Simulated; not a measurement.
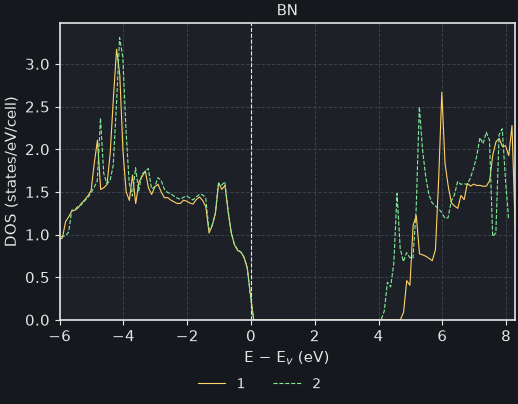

Total densities of states of BN (sheet), 4 atoms in the cell, by two methods on the same cell. Each is counted from its own valence-band top.

> Which curve is which? The methods: r2SCAN, PBE+D3(BJ).

1 is r2SCAN; 2 is PBE+D3(BJ). r2SCAN gives a gap of 4.77 eV and PBE+D3(BJ) gives a gap of 4.16 eV.

Settings. r2SCAN: DFT r2SCAN, scalar-relativistic, plane waves, PAW, no spin polarisation, 12×12×1 k mesh, 500 eV cutoff, Gaussian smearing of 0.02 eV. PBE+D3(BJ): DFT PBE+D3(BJ), scalar-relativistic, plane waves, PAW, no spin polarisation, 12×12×1 k mesh, 420 eV cutoff.

The structure is an invented one, so it need not be a known or stable phase.

Of two timed runs behind this (inputs of 4 atoms), the shorter took 82 s of wall time and the longer 1.7 min, on one thread of Intel Xeon at 2.7 GHz. The hosts were shared, so the times are rough. The program was a development build.
